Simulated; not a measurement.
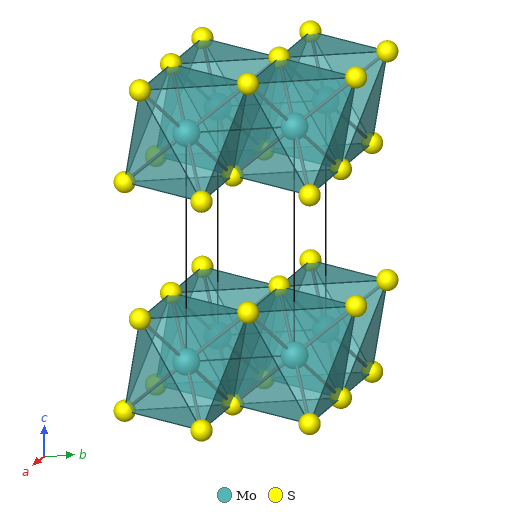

System: MoS₂, space group P-3m1 (No. 164) (cell built by us, not taken from a database). The picture shows the conventional cell.

The given structure:
```
Mo S
1.0
     3.19341    0.00000    0.00000
    -1.59671    2.76558    0.00000
     0.00000    0.00000    6.77165
Mo S
1 2
Direct
  0.00000 0.00000 0.00000
  0.33333 0.66667 0.23384
  0.66667 0.33333 0.76616
```

Input of one of the runs behind the figure:
```
crystal:
  lattice:
    - [3.2145602681, 0.0, 0.0]
    - [-1.607280134, 2.7838908542, 0.0]
    - [0.0, 0.0, 6.8165003127]
  atoms:
    - { symbol: Mo, position: [0.0, 0.0, 0.0], spin: 0.05 }
    - { symbol: S, position: [0.3333333333, 0.6666666667, 0.2338421089] }
    - { symbol: S, position: [0.6666666667, 0.3333333333, 0.7661578911] }
basis:
  ecutwfc: 420
  ecutrho_ratio: 4
kpoints:
  mp_grid: { grid: [12, 12, 6] }
hamiltonian:
  xc: pbe
scf:
  occupations: { method: gaussian, width: 0.05 }
output:
  forces: true
  stress: true
  eigenvalues: true
  populations: true
magnetization:
  spin_polarized: true
relax:
  f_tol: 0.01
  max_steps: 40
  cell: { stress_tol: 0.1, fix: [volume] }
```

Launched with:
```bash
dft run input.yaml --threads 2 --pin off --max-ram 2662MiB --backend cpu --events-out ev --progress --plain --runs-dir out
```

Computed with an electronic-structure code: plane-wave density functional theory, PAW datasets, Gaussian smearing 0.05 eV: equation of state, the given cell scaled in volume with shape and atoms relaxed at each volume (as far as symmetry leaves them free). Level: PBE, collinear spin. The state reached is without moments.

| setting | value |
| --- | --- |
| PAW set | soft_2 |
| wave cutoff | 420 eV |
| k mesh | 12×12×6 |
| symmetry use | detected |

V(given) is 19.93 Å³/atom.

What does the calculation give for the energy above the given cell and pressure against V/V(given)? The V/V(given) takes the values 0.945, 0.960, 0.980, 1.000, 1.020, 1.040, 1.070, 1.100.

The energy above the given cell is 1.51 meV/atom at V/V(given) 0.945 and 1.26 meV/atom at 1.100; the lowest computed point is at V/V(given) 1.000 (0.00 meV/atom), in a single well. The pressure falls from 0.578 GPa at V/V(given) 0.945 to −0.143 GPa at 1.100, and changes sign near 1.001. The solid is metallic at every point.

```json
{"V/V(given)": "0.945", "energy above the given cell (meV/atom)": "1.51", "pressure (GPa)": "0.578"}
{"V/V(given)": "0.960", "energy above the given cell (meV/atom)": "0.68", "pressure (GPa)": "0.345"}
{"V/V(given)": "0.980", "energy above the given cell (meV/atom)": "0.13", "pressure (GPa)": "0.138"}
{"V/V(given)": "1.000", "energy above the given cell (meV/atom)": "0.00", "pressure (GPa)": "0.008"}
{"V/V(given)": "1.020", "energy above the given cell (meV/atom)": "0.13", "pressure (GPa)": "-0.116"}
{"V/V(given)": "1.040", "energy above the given cell (meV/atom)": "0.38", "pressure (GPa)": "-0.147"}
{"V/V(given)": "1.070", "energy above the given cell (meV/atom)": "0.81", "pressure (GPa)": "-0.125"}
{"V/V(given)": "1.100", "energy above the given cell (meV/atom)": "1.26", "pressure (GPa)": "-0.143"}
```

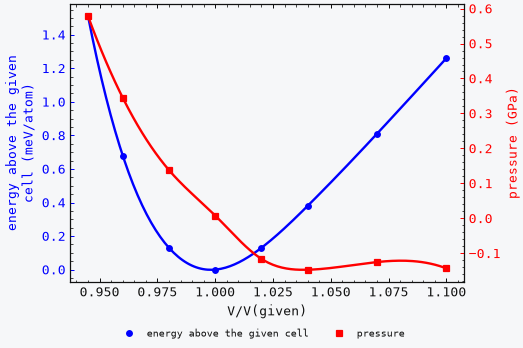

Note: no dispersion term, layers or molecules are underbound; no fit given, since scatter or the place of the minimum failed its tests; not tested for a lower state; in some of the runs the starting moments died away.

Run times: 8 of the runs behind this (inputs of 3 atoms) needed 27 to 40 s of wall time each (median 31 s), on 2 threads of Arm Neoverse V1. The hosts were shared, and the program was a development build.
